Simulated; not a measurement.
# Calculations on H4CO

### Relaxation

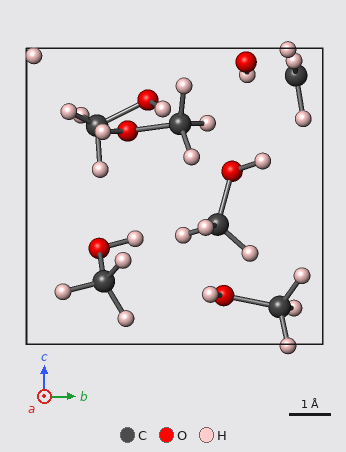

An amorphous cell of composition H₄CO, before the relaxation. Style: ball-and-stick. Shown: the cell of the calculation, along the a axis.

The cell holds 6 CH3OH. The run prepares the start of a later molecular dynamics calculation, from a guessed geometry.

These are results of DFT PBE-D3(BJ), scalar-relativistic, plane waves, PAW, not measurements.

Input file:
```yaml
accuracy: low
crystal:
  lattice:
    - [7.380323, 0.0, 0.0]
    - [0.0, 7.380323, 0.0]
    - [0.0, 0.0, 7.380323]
  atoms:
    - { symbol: C, position: [0.1829166, 0.6452328, 0.4046848] }
    - { symbol: O, position: [0.1329448, 0.69413, 0.5843635] }
    - { symbol: H, position: [0.0989031, 0.5293777, 0.3684456] }
    - { symbol: H, position: [0.2066141, 0.797344, 0.6189139] }
    - { symbol: H, position: [0.157168, 0.7544925, 0.307309] }
    - { symbol: H, position: [0.3256183, 0.6049558, 0.3948524] }
    - { symbol: C, position: [0.702786, 0.5183548, 0.7442852] }
    - { symbol: O, position: [0.6293165, 0.3417036, 0.7204279] }
    - { symbol: H, position: [0.5878715, 0.6110012, 0.7465783] }
    - { symbol: H, position: [0.7300117, 0.2572705, 0.7180695] }
    - { symbol: H, position: [0.776792, 0.5317845, 0.8724469] }
    - { symbol: H, position: [0.792759, 0.5575237, 0.6326906] }
    - { symbol: C, position: [0.7928011, 0.2610776, 0.2128127] }
    - { symbol: O, position: [0.6361419, 0.2454558, 0.3241069] }
    - { symbol: H, position: [0.8324666, 0.1233015, 0.1776226] }
    - { symbol: H, position: [0.5988762, 0.3671823, 0.3567864] }
    - { symbol: H, position: [0.7655571, 0.3358502, 0.0873156] }
    - { symbol: H, position: [0.9060458, 0.3261354, 0.2837058] }
    - { symbol: C, position: [0.1769112, 0.2382234, 0.7382867] }
    - { symbol: O, position: [0.19022, 0.4100303, 0.8247611] }
    - { symbol: H, position: [0.0440587, 0.1843451, 0.7735189] }
    - { symbol: H, position: [0.3079873, 0.4600842, 0.7947698] }
    - { symbol: H, position: [0.1858389, 0.2487514, 0.5903268] }
    - { symbol: H, position: [0.2805885, 0.1429898, 0.785871] }
    - { symbol: C, position: [0.5009942, 0.8546873, 0.1265459] }
    - { symbol: O, position: [0.4919462, 0.6659131, 0.1646903] }
    - { symbol: H, position: [0.3614907, 0.9028135, 0.1224732] }
    - { symbol: H, position: [0.6152922, 0.6207165, 0.1688206] }
    - { symbol: H, position: [0.5738526, 0.9300464, 0.2318805] }
    - { symbol: H, position: [0.5644157, 0.8826538, -0.004901] }
    - { symbol: C, position: [0.0667047, 0.9102461, 0.908078] }
    - { symbol: O, position: [-0.015052, 0.7415094, 0.9529815] }
    - { symbol: H, position: [0.2057334, 0.9032452, 0.9572305] }
    - { symbol: H, position: [-0.1392291, 0.7453804, 0.9100968] }
    - { symbol: H, position: [0.0696441, 0.9342047, 0.7614491] }
    - { symbol: H, position: [-0.0009342, 1.0249668, 0.9740085] }
basis:
  ecutwfc: 420.0
kpoints:
  mp_grid: { grid: [1, 1, 1] }
hamiltonian:
  xc: pbe
  dispersion: d3bj
scf:
  occupations: { method: fermi_dirac, width: 0.05 }
  lower_state_search: "off"
relax:
  f_tol: 0.3
  max_steps: 15
  adjacent_minimum: "off"
```

Run as
```bash
dft run input.yaml --threads 1 --pin off --max-ram 3072MiB --backend cpu --events-out ev --progress --plain --runs-dir out
```

> Predict the outcome.

After 12 accepted moves (13 points after the start) the energy has fallen by 62.5 meV per atom. The largest force component goes from 0.87 to 0.14 eV/Å. 1 step only repeated the SCF at the same geometry. H10 moves most: 1.55 Å along [−1 1 −2]. By element the largest moves are H 1.55 Å, O 1.40 Å, C 0.60 Å. The cell doesn't change. Near-neighbour distances that change, for instance: O14–H16 0.970 → 0.999 Å, O20–H22 0.970 → 0.993 Å, C31–O32 1.423 → 1.442 Å, C19–H23 1.097 → 1.106 Å. Bond angles that change, for instance: O32–C31–H33 106.3° → 108.8°, H5–C1–H6 108.8° → 110.9°.

Final geometry:

```xyz
36
Lattice="7.3803 0.0000 0.0000 0.0000 7.3803 0.0000 0.0000 0.0000 7.3803" Properties=species:S:1:pos:R:3 pbc="T T T"
C     1.0370    4.5228    3.2147
O     0.7064    5.7544    3.8666
H     0.2784    3.7923    3.5171
H     1.4035    6.3995    3.6539
H     1.0017    4.6312    2.1192
H     2.0191    4.1479    3.5408
C     5.4547    3.7704    5.2933
O     4.7172    2.5685    5.0532
H     4.9774    4.3243    6.1183
H     4.6589    2.4755    4.0586
H     6.5050    3.5346    5.5645
H     5.4670    4.4150    4.4007
C     5.5539    2.1378    1.5204
O     4.5094    2.6262    2.3657
H     5.8251    1.1264    1.8506
H     4.4401    3.6066    2.1852
H     5.2163    2.0861    0.4696
H     6.4548    2.7712    1.5824
C     1.5120    1.6294    4.9042
O     2.0515    2.6135    5.7679
H     0.4212    1.6013    5.0439
H     3.0258    2.6483    5.5790
H     1.7096    1.8528    3.8397
H     1.9145    0.6229    5.1279
C     3.8512    6.2856    1.5145
O     4.7431    5.2707    1.9871
H     2.8186    5.9564    1.6697
H     5.6006    5.3868    1.4968
H     4.0153    7.2333    2.0580
H     3.9900    6.4621    0.4355
C     0.1214    6.6157    7.1346
O     6.9039    5.4588    0.3732
H     1.0032    6.9149    0.3407
H     6.8351    4.7668    7.0764
H     0.4235    6.3852    6.1069
H     6.7793    0.0673    7.1170
```

The end point in the same view:

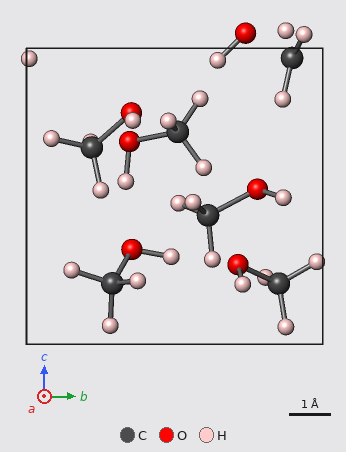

Limits of the set-up: the program's low-accuracy preset was used; the periodic images lie only 7.4 Å apart, so the values are limited by the cell's size.

### Dynamics

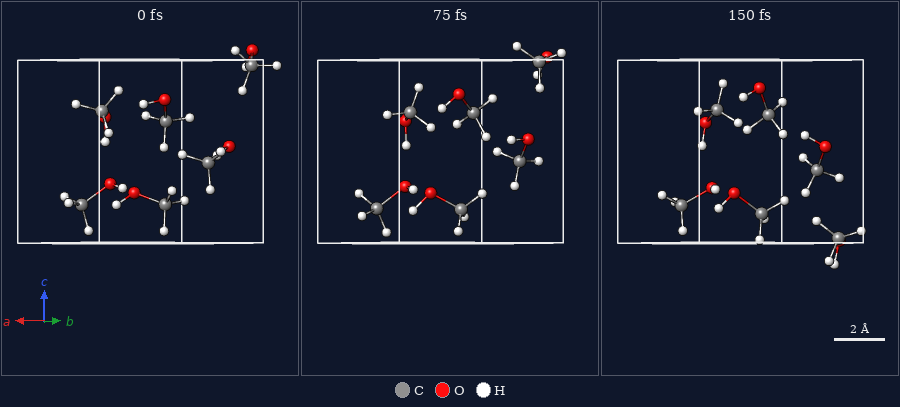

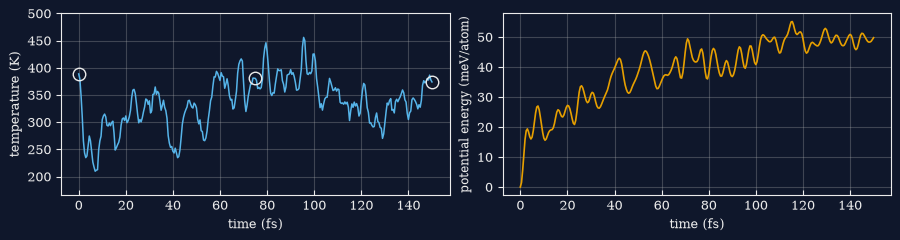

Molecular dynamics of a periodic cell with 6 CH3OH at 0.794 g/cm³, 150 fs long. Frames and the history of the run. A ball-and-stick model of the simulation cell, seen from a free direction. Atoms that leave the cell re-enter on the other side.

Method: DFT PBE-D3(BJ), scalar-relativistic, plane waves, PAW. Settings: plane-wave cutoff 420 eV; k-point mesh 1 × 1 × 1; Fermi-Dirac smearing 0.05 eV; low-accuracy preset; Langevin thermostat (NVT); set temperature 400 K; time step 0.5 fs; friction 0.02 per fs.

Input file:
```yaml
accuracy: low
crystal:
  lattice:
    - [7.380323, 0.0, 0.0]
    - [0.0, 7.380323, 0.0]
    - [0.0, 0.0, 7.380323]
  atoms:
    - { symbol: C, position: [0.14050278, 0.61281833, 0.43557731] }
    - { symbol: O, position: [0.09571774, 0.77969303, 0.52390101] }
    - { symbol: H, position: [0.0377162, 0.51383719, 0.47654795] }
    - { symbol: H, position: [0.19017337, 0.86710667, 0.49508173] }
    - { symbol: H, position: [0.13572469, 0.62751234, 0.28713847] }
    - { symbol: H, position: [0.27358202, 0.56202054, 0.47975714] }
    - { symbol: C, position: [0.73908163, 0.51087172, 0.71721393] }
    - { symbol: O, position: [0.63915511, 0.34801825, 0.6846801] }
    - { symbol: H, position: [0.67442055, 0.5859176, 0.82900258] }
    - { symbol: H, position: [0.63126297, 0.33541778, 0.54992459] }
    - { symbol: H, position: [0.88139987, 0.47891822, 0.75396209] }
    - { symbol: H, position: [0.74074962, 0.59821209, 0.59626972] }
    - { symbol: C, position: [0.75252286, 0.28966095, 0.20601138] }
    - { symbol: O, position: [0.61099791, 0.35583262, 0.32054627] }
    - { symbol: H, position: [0.78927982, 0.15262086, 0.25074612] }
    - { symbol: H, position: [0.60160855, 0.48867563, 0.29608762] }
    - { symbol: H, position: [0.70678455, 0.28265124, 0.06362627] }
    - { symbol: H, position: [0.87459392, 0.37547879, 0.21440469] }
    - { symbol: C, position: [0.20487404, 0.22077106, 0.66450247] }
    - { symbol: O, position: [0.27797162, 0.35411751, 0.78152831] }
    - { symbol: H, position: [0.05707225, 0.21697296, 0.68342383] }
    - { symbol: H, position: [0.40998782, 0.35883797, 0.75593073] }
    - { symbol: H, position: [0.23164398, 0.25105025, 0.52026105] }
    - { symbol: H, position: [0.25940119, 0.08439686, 0.69480328] }
    - { symbol: C, position: [0.52181604, 0.85166689, 0.20520779] }
    - { symbol: O, position: [0.64266814, 0.71415916, 0.26923656] }
    - { symbol: H, position: [0.38191266, 0.80707125, 0.22624182] }
    - { symbol: H, position: [0.75885978, 0.72988561, 0.20280835] }
    - { symbol: H, position: [0.54405505, 0.98007464, 0.27884479] }
    - { symbol: H, position: [0.54062863, 0.87557828, 0.05901432] }
    - { symbol: C, position: [0.01645363, 0.8964009, 0.96670655] }
    - { symbol: O, position: [-0.06455959, 0.73963778, 1.05056044] }
    - { symbol: H, position: [0.13593139, 0.93693603, 1.04616259] }
    - { symbol: H, position: [-0.07388173, 0.64587358, 0.95882009] }
    - { symbol: H, position: [0.05737869, 0.86516573, 0.8274515] }
    - { symbol: H, position: [-0.08143434, 1.009121, 0.9643224] }
basis:
  ecutwfc: 420.0
kpoints:
  mp_grid: { grid: [1, 1, 1] }
hamiltonian:
  xc: pbe
  dispersion: d3bj
scf:
  occupations: { method: fermi_dirac, width: 0.05 }
  lower_state_search: "off"
md:
  timestep: 0.5
  n_steps: 300
  ensemble: nvt_langevin
  temperature: 400.0
  initial_velocities: maxwell_boltzmann
  seed: 314556
  friction: 0.02
```

Launched with:
```bash
dft run input.yaml --threads 1 --pin off --max-ram 3072MiB --backend cpu --events-out ev --progress --plain --runs-dir out
```

### What happens in this trajectory?

Over the second half the temperature averages 355 K (spread ±36 K). The potential energy still changes at the end, so equilibrium isn't shown. The potential energy in the second half lies on average 46.6 meV per atom above the first frame. In the second half of the run the atoms are, in the root-mean-square, this far from where they began (common drift taken out): H 0.85 Å, C 0.49 Å, O 0.43 Å. The heavy atoms stay within a fraction of a molecule's size of their starting places, while the hydrogen atoms travel further, as molecules turn; so short a run doesn't tell a liquid from a solid.

Limits of the set-up: the program's low-accuracy preset was used; the periodic images lie only 7.4 Å apart, so the values are limited by the cell's size.

Cost: 11 min on 1 thread of Arm Neoverse V1, with other jobs on the host, peak memory 0.46 GiB.

### Dynamics

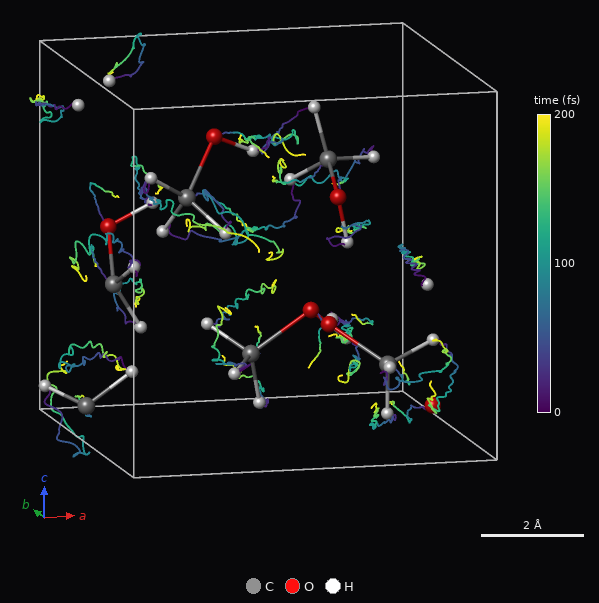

A Born-Oppenheimer molecular dynamics run of a periodic cell with 6 CH3OH at 0.794 g/cm³, 200 fs long. It starts from the last geometry of an earlier run, with fresh velocities. Lines trace each atom's path, coloured by time; spheres stand at the starting positions. Seen slightly off an axis in the simulation cell.

The calculation used DFT PBE-D3(BJ), scalar-relativistic, plane waves, PAW. Run with plane-wave cutoff 420 eV; k-point mesh 1 × 1 × 1; Fermi-Dirac smearing 0.05 eV; low-accuracy preset; constant energy (NVE); velocities drawn for 400 K; time step 0.5 fs.

Describe the motion.

Answer. In the second half of the run the atoms are, in the root-mean-square, this far from where they began (common drift taken out): H 1.13 Å, O 0.95 Å, C 0.78 Å. The heavy atoms stay within a fraction of a molecule's size of their starting places; so short a run doesn't tell a liquid from a solid. Over the second half the temperature averages 443 K (spread ±28 K). The potential energy in the second half lies on average 5.4 meV per atom below the first frame. The total energy stays between −0.14 and 0.091 meV per atom of its start. A straight-line fit has a slope that amounts to +0.008 meV per atom over 200 fs (under 0.1 % of the mean kinetic energy), and the ripple about it is 1.2 % of the kinetic energy's fluctuation. With a drift under 2 % and a ripple under 7 %, the integration is accurate.

Limits of the set-up: the program's low-accuracy preset was used; the periodic images lie only 7.4 Å apart, so the values are limited by the cell's size.
